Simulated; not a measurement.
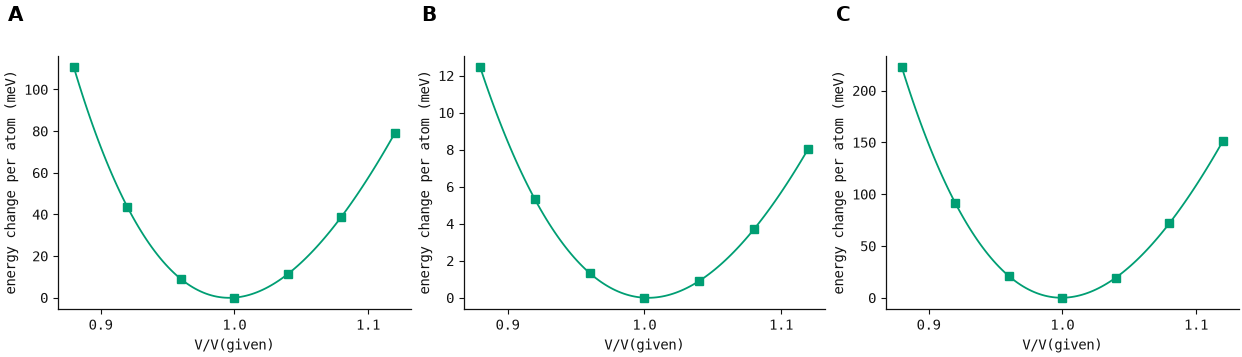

Each panel shows the energy change per atom against V/V(given) for one of these solids: Cs, P6/mmm (No. 191), 109.0 Å³/atom; Mo, P6_3/mmc (No. 194), 15.6 Å³/atom; Ni, Pm-3m (No. 221), 12.0 Å³/atom.

How it was computed, with an electronic-structure code: plane-wave DFT, scalar-relativistic PAW made under PBE with cores redone for the functional, no dispersion; the given relaxed cell is scaled uniformly, energy at zero smearing counts from the unscaled cell, pressure at the given Fermi-Dirac smearing is positive in compression. Level: PBEsol, no spin polarisation.

Q: Match the panels to the solids.

A: A is Ni (energy change per atom from 0 meV to 111 meV, V0 11.91 Å³/atom, B0 172 GPa); B is Cs (energy change per atom from 0.00 meV to 12.45 meV, V0 109.3 Å³/atom, B0 2.03 GPa); C is Mo (energy change per atom from 0 meV to 222 meV, V0 15.6 Å³/atom, B0 258 GPa).

For Ni, limits of the calculation: held non-magnetic: a magnetic state may lie lower.

Time and hardware: 21 timed runs behind this (PBEsol equation of state) took 0.67 to 2.3 s of wall time each (median 1.4 s), on 2 threads of AMD EPYC 9R45 (Zen 5) or Arm Neoverse V2. The hosts were shared, so the times are rough. The program was a development build.
